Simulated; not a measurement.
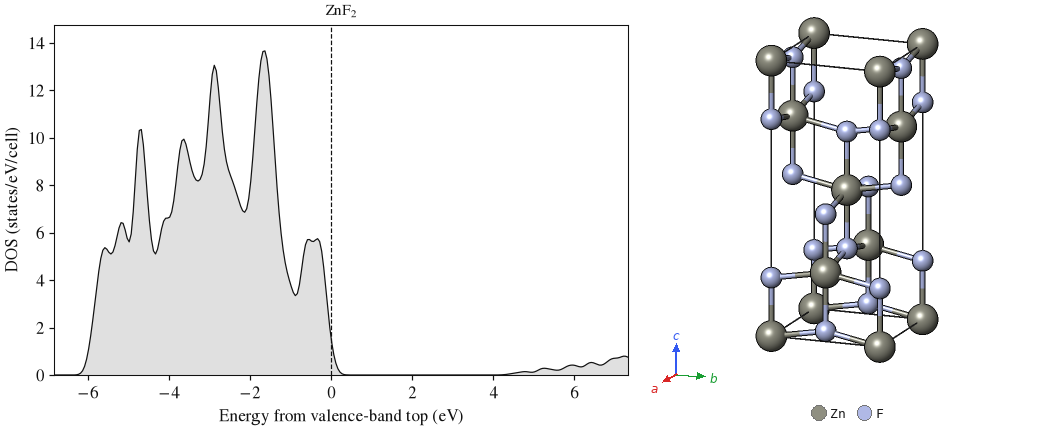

Density of states, beside the structure. Energies are counted from the top of the valence band. The curve is built from the levels of the k mesh with Gaussians 0.3 eV wide, which also blur the band edges.

Input of the run:

```
crystal:
  lattice:
    - [-1.9776406126, 1.9776406126, 4.8302093433]
    - [1.9776406126, -1.9776406126, 4.8302093433]
    - [1.9776406126, 1.9776406126, -4.8302093433]
  atoms:
    - { symbol: Zn, position: [0.75, 0.25, 0.5] }
    - { symbol: Zn, position: [0.0, 0.0, 0.0] }
    - { symbol: F, position: [0.5376878481, 0.0376878481, 0.5] }
    - { symbol: F, position: [0.7876878481, 0.7876878481, 0.0] }
    - { symbol: F, position: [0.2123121519, 0.2123121519, 0.0] }
    - { symbol: F, position: [0.9623121519, 0.4623121519, 0.5] }
kpoints:
  mp_grid: { grid: [10, 10, 10] }
  band_path:
    path:
      - [0.0, 0.0, 0.0]
      - [0.0, 0.0, 0.5]
      - [0.25, 0.25, 0.25]
      - [0.0, 0.5, 0.0]
      - [0.5, 0.5, -0.5]
      - [0.2919085703, 0.7080914297, -0.2919085703]
      - [-0.2919085703, 0.2919085703, 0.2919085703]
      - [-0.0838171407, 0.0838171407, 0.5]
      - [0.5, 0.5, -0.0838171407]
    npoints: 1
hamiltonian:
  xc: r2scan
  dispersion: rvv10
scf:
  occupations: { method: fermi_dirac, width: 0.03 }
  n_extra_bands: 5
output:
  forces: true
  stress: true
  eigenvalues: true
```

Command:
```bash
dft run input.yaml --threads 2 --pin off --max-ram 2211MiB --backend cpu --events-out ev --progress --plain --runs-dir out
```

Metal or insulator, going by the density of states?

There is a gap; over the k points computed it is 4.32 eV (indirect; the smallest direct gap is 5.08 eV).

How wide is the upper valence band?

The upper group of valence states starts about 5.9 eV under the valence-band top, with a gap beneath it; it holds about 44 electrons a cell.

Cost: the r2SCAN+rVV10 single point behind this (6 atoms in its input) needed 30 s of wall time on 2 threads of Arm Neoverse V1, with a peak memory of 1 GiB. The host was shared with other jobs. The program was a development build.
